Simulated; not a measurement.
System: CoSn₃, space group Pm-3m (No. 221) (cell built by us, not taken from a database).

Structure:
```yaml
crystal:
  lattice:
    - [4.39766, 0.00000, 0.00000]
    - [0.00000, 4.39766, 0.00000]
    - [0.00000, 0.00000, 4.39766]
  atoms:
    - { symbol: Sn, position: [0.00000, 0.50000, 0.50000] }
    - { symbol: Sn, position: [0.50000, 0.00000, 0.50000] }
    - { symbol: Sn, position: [0.50000, 0.50000, 0.00000] }
    - { symbol: Co, position: [0.00000, 0.00000, 0.00000] }
```

One of the inputs:
```
crystal:
  lattice:
    - [4.397664326, 0.0, 0.0]
    - [0.0, 4.397664326, 0.0]
    - [0.0, 0.0, 4.397664326]
  atoms:
    - { symbol: Sn, position: [0.0, 0.5, 0.5] }
    - { symbol: Sn, position: [0.5, 0.0, 0.5] }
    - { symbol: Sn, position: [0.5, 0.5, 0.0] }
    - { symbol: Co, position: [0.0, 0.0, 0.0], spin: 2.0 }
basis:
  ecutwfc: 420
kpoints:
  mp_grid: { grid: [10, 10, 10] }
hamiltonian:
  xc: pbesol
scf:
  occupations: { method: gaussian, width: 0.1 }
  lower_state_search: "off"
output:
  forces: true
  stress: true
  eigenvalues: true
  populations: true
magnetization:
  spin_polarized: true
relax:
  adjacent_minimum: "off"
  f_tol: 0.01
  max_steps: 60
  cell: { stress_tol: 0.05 }
```

Command:
```bash
dft run input.yaml --threads 1 --pin off --max-ram 2560MiB --backend cpu --events-out ev --progress --plain --runs-dir out
```

Calculation: several magnetic starts of one crystal ranked with cell and atoms relaxed in each order, signs over the magnetic atoms (u up, d down), a propagation vector with a half doubling the cell with reversed moments; plane-wave DFT of a periodic cell. Level: PBEsol.

cell charge 0 e; exact exchange fraction 0; potentials PAW default; wave cutoff 420 eV; k mesh 10x10x10; k shift none; occupation rule Gaussian; occupation width 0.1 eV.

The k mesh is that of the cell as given; doubled cells use half as many points along the doubled vectors; key: 1 = non-magnetic; 2 = ferromagnetic; 3 = antiferromagnetic doubled q=(0 0 1/2).

Describe the result: the energy above the lowest of each magnetic start.

Among these starts the lowest is no. 3; the next, no. 2, is 10.2 meV/atom higher.

| magnetic start | energy above the lowest (meV/atom) | largest site moment (μB) | final order |
| --- | --- | --- | --- |
| no. 1 | 28.1 | 0.000 | non-magnetic |
| no. 2 | 10.2 | 1.332 | ferromagnetic |
| no. 3 | 0.0 | 1.456 | antiferromagnetic |

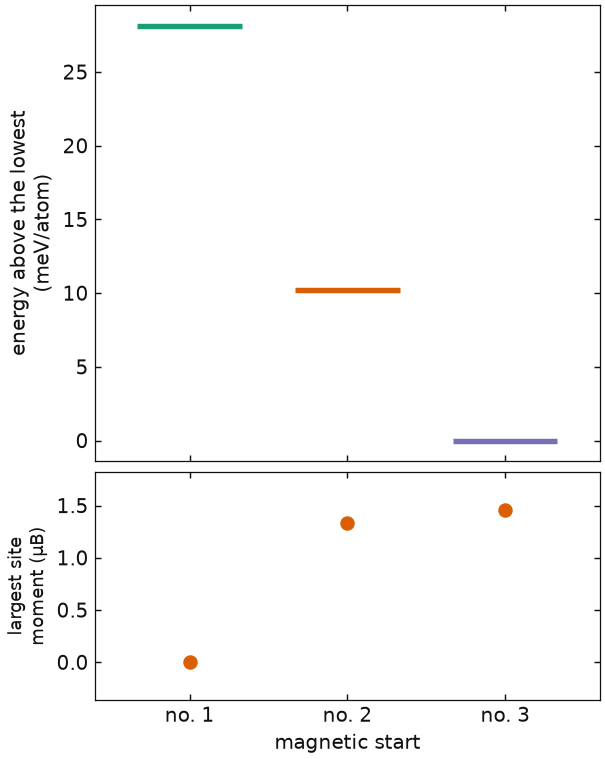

Cost: 3 timed runs behind this (PBEsol cell relaxation; inputs of 4 to 8 atoms) took 30 s to 7.1 min of wall time each, on one thread of AMD EPYC 7R43 (Zen 3). The hosts were shared with other jobs. The program was a development build.
